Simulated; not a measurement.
## Two runs on HfOs

System: HfOs (Fm-3m, 2 atoms in the cell).
Method of run 1: DFT PBE, scalar-relativistic, plane waves, PAW, spin-polarised.

The structure was made by a generator, so it may or may not be a known phase. Text and figures count atoms from 1; the logs count them from 0 in places.

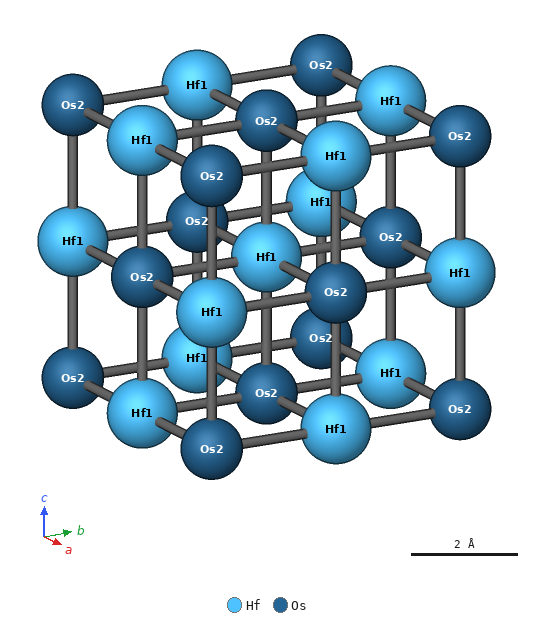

The input geometry (ball-and-stick view of the cell 4 times as large as that of the calculation, set on its symmetry axes, seen at an oblique angle; atoms are numbered from 1 in the order of the input). Near neighbours in the crystal (not all of them lie inside the picture): Hf has 6 Os at 2.70 Å; Os has 6 Hf at 2.70 Å.

### Input, run 1
```yaml
crystal:
  lattice:
    - [0.0, 2.6980752779, 2.6980752779]
    - [2.6980752779, 0.0, 2.6980752779]
    - [2.6980752779, 2.6980752779, 0.0]
  atoms:
    - { symbol: Hf, position: [0.5, 0.5, 0.5] }
    - { symbol: Os, position: [0.0, 0.0, 0.0], spin: 1.0 }
basis:
  ecutwfc: 420
kpoints:
  mp_grid: { grid: [6, 6, 6] }
hamiltonian:
  xc: pbe
scf:
  occupations: { method: gaussian, width: 0.1 }
  lower_state_search: "off"
output:
  forces: true
  stress: true
  eigenvalues: true
  populations: true
magnetization:
  spin_polarized: true
```

Launched with:
```bash
dft run input.yaml --threads 1 --pin off --max-ram 2560MiB --backend cpu --events-out ev --progress --plain --runs-dir out
```

Hardware: 1 thread of Arm Neoverse V2, 24 GiB of memory available, shared host.

### Output, shortened to warnings, some set-up lines, iterations and results (run 1)
```
WARN: the starting moments were not kept: the SCF closed with an absolute magnetisation of 1.2e-5 μB, where they sum to 1 μB in size (1 site). That is at most 0.1 of that sum. Measured as dr2_m measures the in/out step, that magnetisation stands 4.3e-11 eV from none, at or under the dr2_threshold of 1.0e-7 eV: it is no larger than a step whose dr2_m would equal this threshold. The system may hold …
Basis set: ecut = 420 eV, 749 PW (Γ), exchange–correlation on 54×54×54 points (8 copies of the dense FFT grid, shifted against one another)
Symmetry: 48 space group operations
k-points: 16 of 216
Initial density: superposition of atomic densities (chi_scale 0.1, normalization cell, long waves kept (reshape's long-wave potential 0.00 eV rms))
[...]
SCF iter   1: F=—  HF=-27106.506196 eV  |F-HF|=—  |Δ(HF+E_count)|=         —  Δρ=7.73e-2 (↑7.73e-2 ↓4.80e-2)  dr2=9.55e0  dr2_m=1.83e-1  M=0.533 μB ∫|m|=0.581 μB  β_m=0.30  …
SCF iter   2: F=—  HF=-27106.236981 eV  |F-HF|=—  |Δ(HF+E_count)|=   2.69e-1  Δρ=6.86e-2 (↑3.20e-2 ↓6.86e-2)  dr2=6.95e0  dr2_m=2.28e-1  M=0.020 μB ∫|m|=0.226 μB  β_m=0.30  …
SCF iter   3: F=—  HF=-27105.161537 eV  |F-HF|=—  |Δ(HF+E_count)|=    1.08e0  Δρ=1.58e-2 (↑1.58e-2 ↓1.52e-2)  dr2=9.43e-2  dr2_m=5.25e-2  M=0.306 μB ∫|m|=0.392 μB  β_m=0.30  …
SCF iter   4: F=—  HF=-27105.161411 eV  |F-HF|=—  |Δ(HF+E_count)|=   1.27e-4  Δρ=1.13e-2 (↑1.13e-2 ↓7.49e-3)  dr2=2.91e-2  dr2_m=2.53e-2  M=0.327 μB ∫|m|=0.394 μB  β_m=0.30  …
SCF iter   5: F=—  HF=-27105.163598 eV  |F-HF|=—  |Δ(HF+E_count)|=   2.19e-3  Δρ=7.70e-3 (↑6.36e-3 ↓7.70e-3)  dr2=1.35e-3  dr2_m=1.74e-2  M=0.275 μB ∫|m|=0.353 μB  β_m=0.30  …
[... 9 lines ...]
SCF iter  15: F=-27105.174498 eV  HF=-27105.174498 eV  |F-HF|=2.47e-8  |Δ(HF+E_count)|=   1.75e-6  Δρ=5.89e-6 (↑5.89e-6 ↓5.63e-6)  dr2=9.05e-9  dr2_m=9.78e-9  M=-0.000 μB …
SCF iter  16: F=-27105.174498 eV  HF=-27105.174498 eV  |F-HF|=4.79e-9  |Δ(HF+E_count)|=   3.62e-8  Δρ=2.11e-6 (↑2.11e-6 ↓2.11e-6)  dr2=3.55e-10  dr2_m=1.53e-9  M=-0.000 μB …
SCF iter  17: F=-27105.174498 eV  HF=-27105.174498 eV  |F-HF|=1.01e-9  |Δ(HF+E_count)|=   6.33e-9  Δρ=1.11e-6 (↑1.10e-6 ↓1.11e-6)  dr2=3.83e-11  dr2_m=4.31e-10  M=-0.000 μB …
SCF iter  18: F=-27105.174498 eV  HF=-27105.174498 eV  |F-HF|=7.28e-12  |Δ(HF+E_count)|=   1.75e-9  Δρ=1.56e-7 (↑1.56e-7 ↓1.16e-7)  dr2=8.23e-12  dr2_m=5.55e-12  M=-0.000 μB …
SCF 1 converged in 18 iterations: F = -27105.174498 eV  dr2 = 8.23e-12
SCF converged after 18 iterations
Magnetization: -0.0000 μB (21.0000 up, 21.0000 down)
Absolute magnetization: 0.0000 μB (∫|ρ↑−ρ↓|, with the PAW one-centre terms)
Spin contamination: 0.0000 ħ² per cell (⟨S²⟩ above its minimum at these occupations)
Per-site moments (μB) at R_I (Å): [(2.4525610105404807e-7, 1.11295605213375), (-1.0117787418513529e-5, 1.11295605213375)]
Free energy (F): -27105.174498 eV
Harris-Foulkes:  -27105.174498 eV  (|F-HF|=7.28e-12)
Internal energy: -27105.159553 eV  (E = F + TS)
E sigma→0 (E₀):  -27105.167026 eV
Entropy (-TS):   -0.014944 eV (-7.472 meV/atom)
Fermi energy:    19.586408 eV
--- Per-component energies (eV) ---
  E_band       = -106.024565
  E_kinetic    = 989.603215
  E_local      = -6352.506195  (includes V_loc(G=0)·N_el)
  E_nonlocal   = -1243.942887
  E_hartree    = 2919.983433
  E_xc         = -566.590702
  E_vxc        = -549.880462  (∫ρ·V_xc dr)
  E_paw        = -15940.617464  (= ΣΔE_a)
  E_vpaw       = 1210.734931  (= ΣTr[D̂ρ^β])
  E_aug_tail   = -0.000062  (compensation charges beyond the density's cutoff)
  E_ewald      = -6911.088893
  E_smearing   = -0.014944  (= −TS)
  E_closure    = 0.000000  (closes the sum)
  Σ components = -27105.174498   (vs F -27105.174498, Δ=0.00e0)
--- Forces (eV/Å), atoms counted from 1 ---
  atom   1  Hf     0.00000000    -0.00000000    -0.00000000
  atom   2  Os    -0.00000000    -0.00000000    -0.00000000
  max |Σ_I F_I| component: 5.26e-29 eV/Å
--- Stress (GPa, compression-positive) ---
        0.149236       0.000000      -0.000000
       -0.000000       0.149236      -0.000000
       -0.000000      -0.000000       0.149236
  P = ⅓ Tr σ = 0.1492 GPa (1.492 kbar)
--- Löwdin populations: 2 sites ---
  site symbol       q [e]    m [muB]
     0     Hf     25.7861    -0.0000
     1     Os     16.0642    -0.0000
  spilling = 0.003563 (of n_electrons = 42.000000)
```

For run 2 the input was changed thus:
```diff
-    - [0.0, 2.6980752779, 2.6980752779]
-    - [2.6980752779, 0.0, 2.6980752779]
-    - [2.6980752779, 2.6980752779, 0.0]
+    - [0.0, 2.54060605, 2.54060605]
+    - [2.54060605, 0.0, 2.54060605]
+    - [2.54060605, 2.54060605, 0.0]
-    - { symbol: Os, position: [0.0, 0.0, 0.0], spin: 1.0 }
+    - { symbol: Os, position: [0.0, 0.0, 0.0] }
-  populations: true
-magnetization:
-  spin_polarized: true
```

What does this change do to the results?

With the same functional and potentials, run 2 lies 368.0 meV per atom higher. The pressure goes from 0.15 to 42.36 GPa. The volume per atom goes from 19.64 to 16.40 Å³. The SCF takes 7 iterations against 18. The plane waves at Γ go from 749 to 645. The two runs start from different initial densities, which also moves the count.

### Output, shortened to warnings, some set-up lines, iterations and results (run 2)
```
Basis set: ecut = 420 eV, 645 PW (Γ), exchange–correlation on 50×50×50 points (8 copies of the dense FFT grid, shifted against one another)
Symmetry: 48 space group operations
k-points: 16 of 216
Initial density: superposition of atomic densities (neutral atoms: chi_scale 0, normalization atom), corrected by the library's trained network
[...]
SCF iter   1: F=—  HF=-27104.438296 eV  |F-HF|=—  |Δ(HF+E_count)|=         —  Δρ=5.04e-3  dr2=3.42e-3  ethr=1.77e-3  ⟨swp⟩=5.1  Hψ=1502  notcnv=0
SCF iter   2: F=—  HF=-27104.438571 eV  |F-HF|=—  |Δ(HF+E_count)|=   2.74e-4  Δρ=2.76e-3  dr2=1.08e-3  ethr=8.15e-6  ⟨swp⟩=2.2  Hψ=769  notcnv=0
SCF iter   3: F=—  HF=-27104.438619 eV  |F-HF|=—  |Δ(HF+E_count)|=   4.80e-5  Δρ=4.75e-4  dr2=9.13e-5  ethr=2.57e-6  ⟨swp⟩=2.2  Hψ=652  notcnv=0  defer=1
SCF iter   4: F=—  HF=-27104.438558 eV  |F-HF|=—  |Δ(HF+E_count)|=   6.09e-5  Δρ=3.17e-4  dr2=3.26e-5  ethr=2.17e-7  ⟨swp⟩=2.1  Hψ=703  notcnv=0
SCF iter   5: F=—  HF=-27104.438551 eV  |F-HF|=—  |Δ(HF+E_count)|=   6.37e-6  Δρ=1.01e-4  dr2=2.13e-6  ethr=7.76e-8  ⟨swp⟩=2.1  Hψ=655  notcnv=0
SCF iter   6: F=—  HF=-27104.438550 eV  |F-HF|=—  |Δ(HF+E_count)|=   1.24e-6  Δρ=2.37e-5  dr2=1.15e-7  ethr=5.08e-9  ⟨swp⟩=2.8  Hψ=791  notcnv=0
SCF iter   7: F=-27104.438550 eV  HF=-27104.438550 eV  |F-HF|=1.16e-8  |Δ(HF+E_count)|=   4.46e-8  Δρ=3.32e-6  dr2=1.88e-9  ethr=2.38e-10  ⟨swp⟩=6.4  Hψ=1662  notcnv=0
SCF 1 converged in 7 iterations: F = -27104.438550 eV  dr2 = 1.88e-9
SCF converged after 7 iterations
Free energy (F): -27104.438550 eV
Harris-Foulkes:  -27104.438550 eV  (|F-HF|=1.16e-8)
Internal energy: -27104.426515 eV  (E = F + TS)
E sigma→0 (E₀):  -27104.432532 eV
Entropy (-TS):   -0.012035 eV (-6.018 meV/atom)
Fermi energy:    24.109900 eV
--- Per-component energies (eV) ---
  E_band       = 86.618455
  E_kinetic    = 1005.749302
  E_local      = -5701.915528  (includes V_loc(G=0)·N_el)
  E_nonlocal   = -1241.173352
  E_hartree    = 2688.916115
  E_xc         = -572.269737
  E_vxc        = -557.483818  (∫ρ·V_xc dr)
  E_paw        = -15944.288341  (= ΣΔE_a)
  E_vpaw       = 1203.609731  (= ΣTr[D̂ρ^β])
  E_aug_tail   = -0.000086  (compensation charges beyond the density's cutoff)
  E_ewald      = -7339.444887
  E_smearing   = -0.012035  (= −TS)
  E_closure    = 0.000000  (closes the sum)
  Σ components = -27104.438550   (vs F -27104.438550, Δ=0.00e0)
--- Forces (eV/Å), atoms counted from 1 ---
  atom   1  Hf     0.00000000    -0.00000000    -0.00000000
  atom   2  Os    -0.00000000    -0.00000000    -0.00000000
  max |Σ_I F_I| component: 8.52e-29 eV/Å
--- Stress (GPa, compression-positive) ---
       42.360829      -0.000000       0.000000
       -0.000000      42.360829       0.000000
        0.000000       0.000000      42.360829
  P = ⅓ Tr σ = 42.3608 GPa (423.608 kbar)
```

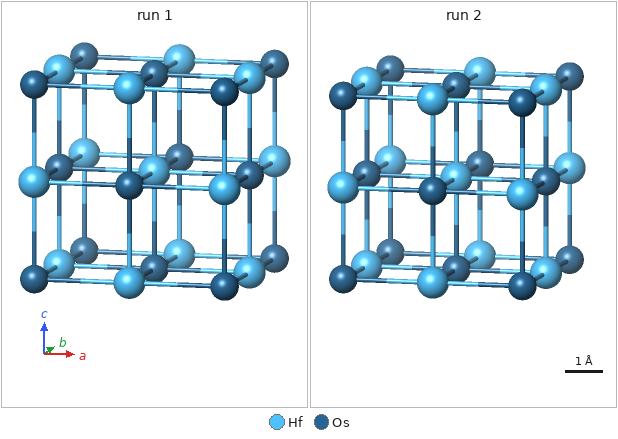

The two input geometries at one scale (ball-and-stick view of the cell 4 times as large as that of the calculation, set on its symmetry axes, seen slightly off an axis). No atom moves by more than 0.005 Å relative to the cell. The volume changes by −16.5 %, with a = b = c 5.396 → 5.081 Å (−5.8 %). Among the contacts that change: Hf–Os 2.698 → 2.541 Å.

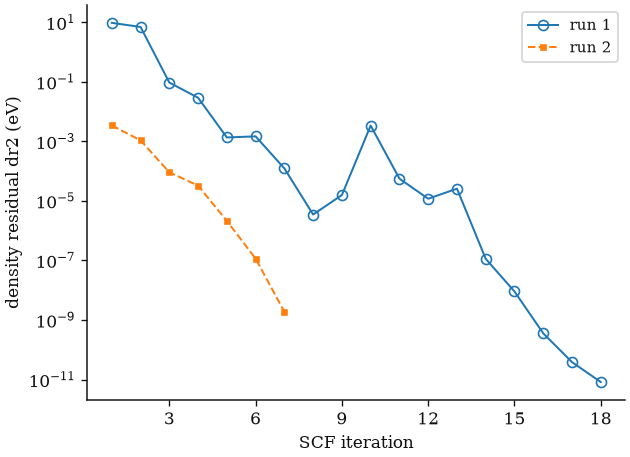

Convergence of the two runs: density residual dr2 against the SCF iteration. Run 1 takes 18 iterations in all, and run 2 takes 7.

### The two runs side by side

| quantity | run 1 | run 2 |
| --- | --- | --- |
| outcome | converged | converged |
| free energy per atom (eV) | −13552.5872 | −13552.2193 |
| energy per atom, smearing taken to zero (eV) | −13552.5835 | −13552.2163 |
| gap on the mesh (eV) | 0.00 | 0.00 |
| net moment of the cell (μB) | 0.00 | – |
| absolute moment of the cell (μB) | 0.00 | – |
| pressure (GPa) | 0.15 | 42.36 |
| volume per atom (Å³) | 19.64 | 16.40 |
| largest force (eV/Å) | 0.000 | 0.000 |
| SCF iterations | 18 | 7 |
| irreducible k-points | 16 | 16 |
| plane waves at Γ | 749 | 645 |
| wall time (shared host) | 3.7 s | 0.87 s |

For both runs: Spin–orbit coupling is left out, which matters for Hf and Os. For run 1: Warnings: some starting moments were not kept. For run 2: The cell is under a pressure of 42 GPa at this level, so it is not at its equilibrium volume.
